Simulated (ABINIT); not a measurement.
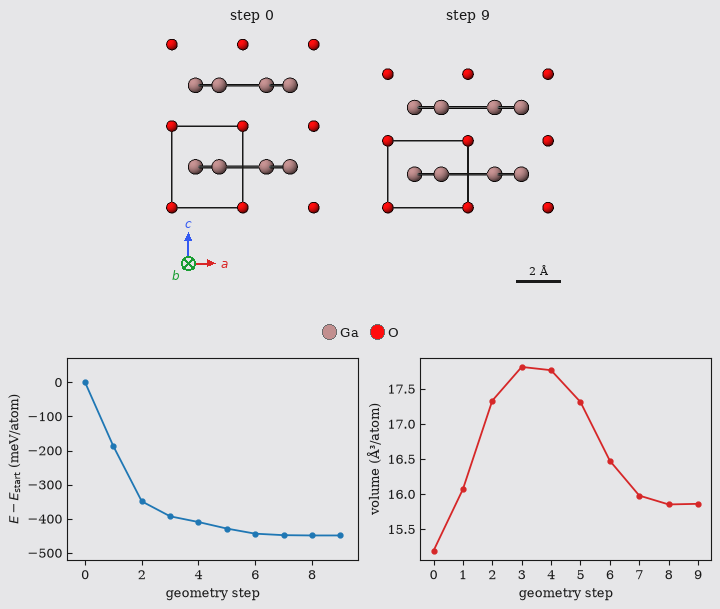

First and last geometry of a relaxation of solid Ga$_{2}$O (a generated structure, set up in P6/mmm), with the history of the run. A ball-and-stick model of the cell of the calculation, repeated 2 × 1 × 2 with one cell outlined, seen along the b axis.

The run lets cell and atoms move.

Method: Kohn-Sham DFT of a periodic cell, PBE, JTH PAW PBE v2.0 in ABINIT 10.8.3.

Input
```
# Pseudopotentials
pp_dirpath "./"
pseudos "Ga.GGA_PBE-JTH.xml, O.GGA_PBE-JTH.xml"

# Structure
acell 7.0915457104 7.0915457014 7.0620049636
rprim
     1.0000000000     0.0000000000     0.0000000000
    -0.5000000006     0.8660254034     0.0000000000
     0.0000000000     0.0000000000     1.0000000000
ntypat 2
znucl 31 8
natom 3
typat 1 1 2
xcart
     1.8763422088     1.0833066558     1.8685260450
    -0.0000000188     2.1666133442     1.8685260450
     0.0000000000     0.0000000000     0.0000000000 Angstrom
chkprim 0
chksymtnons 0
tolsym 1.0e-6

# Plane-wave basis
ecut 23.0
pawecutdg 45.0

# k points
kptopt 1
ngkpt 8 8 7
nshiftk 1
shiftk 0.0 0.0 0.0

# Exchange and correlation
ixc 11

# Bands and occupations
nband 20
occopt 3
tsmear 0.05 eV

# SCF cycle
nstep 100
tolvrs 1.0e-9

# Output
iomode 3
prtwf 0
prtden 0
prteig 0
prtebands 0

# Relaxation
ionmov 2
ntime 60
tolmxf 0.0002
optcell 2
dilatmx 1.15
ecutsm 0.5
chkdilatmx 0
```

Launched with:
```bash
abinit run.abi > log 2>&1
```

**What do the curves and the structures tell?**

It converged. No atom moves by more than 0.005 Å relative to the cell. The volume changes by +4.4 %, with a = b 3.753 → 4.238 Å (+12.9 %), c 3.737 → 3.060 Å (−18.1 %). Near-neighbour distances that change, for instance: Ga–Ga 2.167 → 2.447 Å. The space group stays P6/mmm (No. 191). The energy falls by 449 meV per atom in 9 geometry steps. All forces vanish by symmetry, so only the cell relaxes. Pressure: 18.77 GPa at the start and 0.00 GPa at the end.

Run time: the PBE cell relaxation behind this (3 atoms in its input) took 9.5 min of wall time on one thread of Arm Neoverse V2. The host was shared with other jobs.
